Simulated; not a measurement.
Consider Si$_{16}$H (cell with a defect).

```yaml
crystal:
  lattice:
    - [0.00000, 5.43000, 5.43000]
    - [5.43000, 0.00000, 5.43000]
    - [5.43000, 5.43000, 0.00000]
  atoms:
    - { symbol: Si, position: [0.00532, 0.00106, 0.00118] }
    - { symbol: Si, position: [0.13164, 0.12513, 0.12516] }
    - { symbol: Si, position: [0.00496, 0.00370, 0.49941] }
    - { symbol: Si, position: [0.12889, 0.12600, 0.62770] }
    - { symbol: Si, position: [0.00494, 0.49935, 0.00383] }
    - { symbol: Si, position: [0.12900, 0.62762, 0.12596] }
    - { symbol: Si, position: [0.00763, 0.50155, 0.50150] }
    - { symbol: Si, position: [0.12811, 0.62851, 0.62866] }
    - { symbol: Si, position: [0.50596, 0.00097, 0.00120] }
    - { symbol: Si, position: [0.62955, 0.12705, 0.12723] }
    - { symbol: Si, position: [0.50375, 0.00474, 0.50115] }
    - { symbol: Si, position: [0.63058, 0.12607, 0.62782] }
    - { symbol: Si, position: [0.50382, 0.50095, 0.00490] }
    - { symbol: Si, position: [0.63061, 0.62762, 0.12624] }
    - { symbol: Si, position: [0.50253, 0.50150, 0.50163] }
    - { symbol: Si, position: [0.63115, 0.62533, 0.62545] }
    - { symbol: H, position: [0.47433, 0.78295, 0.78336] }
```

The program warned that a starting moment wasn't kept; spin-polarised, but the moments vanished.

The calculation used DFT LDA, scalar-relativistic, plane waves, PAW.

**What will maps of the valence pseudo-density and electron localisation function show?**

Si–H (1.71 Å): ρ at the midpoint is about 0.51 e/Å³; the ELF climbs to about 1 towards the hydrogen, as it does in any bond to H.

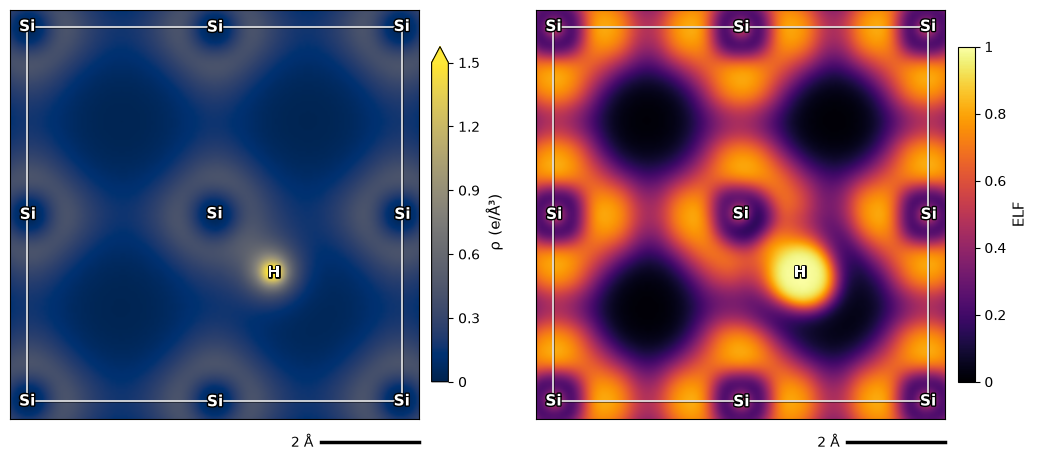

Computed valence pseudo-density and electron localisation function on the (110) plane of the calculation cell, in this order. 

The density is the valence pseudo-density of a PAW calculation; it isn't the true density close to the nuclei.

A run of the LDA relaxation behind this (17 atoms in its input) took 85 s (wall time) on 2 threads of Arm Neoverse V2. Command: `dft run input.yaml --threads 2 --pin off --max-ram 5120MiB --backend cpu --events-out ev --progress --plain --runs-dir out`. The host was shared, and the program was a development build.
